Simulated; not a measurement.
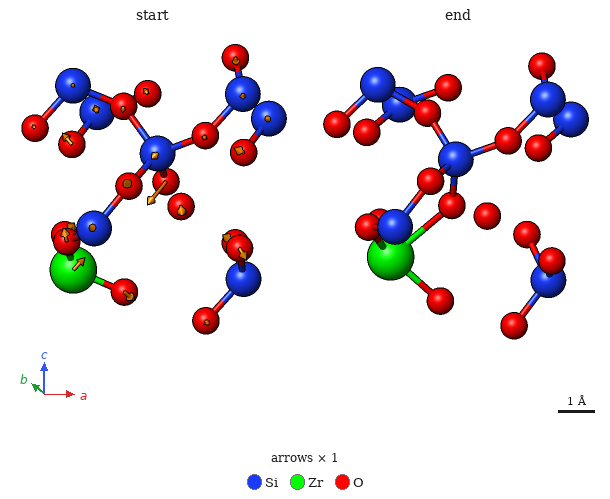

The structure of a defect cell of composition Si22ZrO48 before (left) and after (right) a relaxation, at one scale. The orange arrows give the displacements, at their true length.

Style: ball-and-stick. Shown: the atoms within 4.2 Å of the atom that moves most (axes of the cell of the calculation (origin shifted)), slightly off an axis.

Theory: DFT, PBEsol, PAW, plane waves. (plane-wave cutoff 420 eV; k-point mesh 1 × 1 × 1; mesh shifted by (0.25, 0.25, 0.25); collinear spin; atoms relaxed in a fixed cell; force threshold 0.03 eV/Å; at most 80 steps)

Q: What changed between the two?

A: An O atom moves most: 1.03 Å along [−2 −2 −1]. By element the largest moves are O 1.03 Å, Zr 0.52 Å, Si 0.35 Å. The cell stays as it was. Among the contacts that change: O–Zr 3.639 → 2.413 Å, O–Zr 1.602 → 1.989 Å, O–Zr 1.592 → 1.927 Å, O–Zr 1.620 → 1.938 Å. New near contacts form, among them: O–Zr (3.64 → 2.41 Å). Among the angles between lasting bonds that change: Si–O–Si 143.4° → 122.1°, Si–O–Zr 142.1° → 127.1°, O–Si–O 110.9° → 100.1°. Over 14 geometry steps the energy falls by 12.720 eV per cell of the calculation. The largest force component goes from 19 to 0.012 eV/Å.

The PBEsol relaxation behind this (71 atoms in its input) took 17 s of wall time on one NVIDIA GB200 GPU, with 8 threads of Arm Neoverse V2. Launch command: `dft run in.yaml --threads 8 --pin off --max-ram 118750MiB --runs-dir r --events-out ev --progress --plain --backend cuda --devices 0, --max-vram 170GiB`. The host was shared, and the program was a development build.
